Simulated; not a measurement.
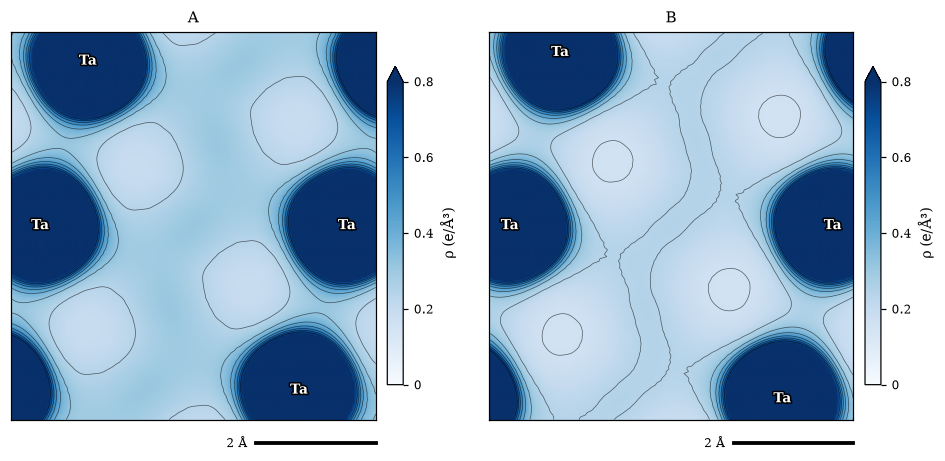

Ta. The valence electron density of two cells that differ in size, on the (001) plane of each (indices in the axes of the calculation cell), at one length scale and on one colour scale: B has 21.3 Å³ an atom and A 18.3.

All numbers below come from DFT, RPBE, plane waves (420 eV) with PAW, scalar-relativistic.

The larger cell:

```xyz
2
Lattice="-3.6743 3.6742 1.5108 3.6742 -3.6743 1.5108 1.9189 1.9189 -1.5110" Properties=species:S:1:pos:R:3 pbc="T T T"
Ta   -3.6738    3.6737    1.5108
Ta   -0.8782    2.7969    0.7553
```

The smaller cell: a = 5.140 Å, b = 5.140 Å, c = 2.950 Å, α = 97.81°, β = 97.81°, γ = 147.58°.

Q: What does the compression do to the bonding and the properties?

A: From the larger cell to the smaller, the shortest Ta–Ta contact goes from 3.02 to 2.87 Å, and the density at its midpoint from 0.26 to 0.31 e/Å³; the pressure goes from −17 to 8 GPa.

Time and hardware: two timed runs behind this (RPBE equation of state; inputs of 2 atoms) needed 20 s of wall time each, on 2 threads (processor not recorded). The program was a development build.
